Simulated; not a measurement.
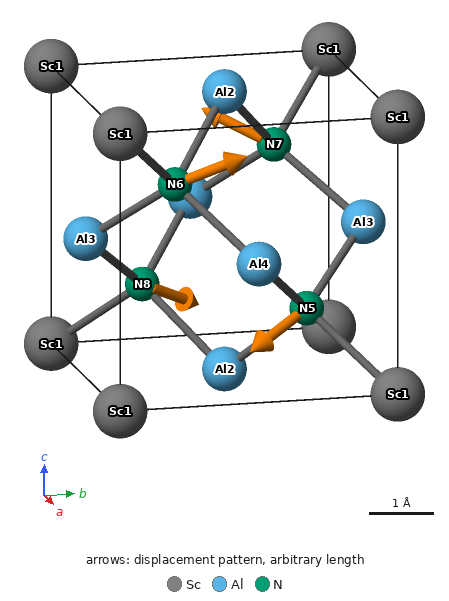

One vibrational mode of a crystal of ScAl₃N₄ (a generated structure) at the zone centre. Displacements are drawn as orange arrows; their common scale and sign are arbitrary. The picture is a ball-and-stick view of the cell of the calculation, seen slightly off an axis.

Computed with an electronic-structure code, DFT PBE, scalar-relativistic, plane waves, PAW. Settings: plane-wave cutoff 420 eV; k-point mesh 6 × 6 × 6; occupations fixed; no spin polarisation.

Frequencies are those without the non-analytic (LO–TO) term.

Question: Describe the mode and give its frequency.

Answer: This is the E mode (doubly degenerate; one member of the set is drawn) at 79.9 meV, optical level 7 of 8, counted from below, Raman-active by symmetry. The Sc and Al atoms stay at rest; atoms of one kind move against one another, with no net shift of their sublattice; it stretches short Al–N bonds (1.93 Å).

Cost: the PBE phonon run behind this needed 1.9 min (wall time) on 2 threads of Arm Neoverse V1, with a peak memory of 1.5 GiB. The host was shared, so the time is rough. The program was a development build.
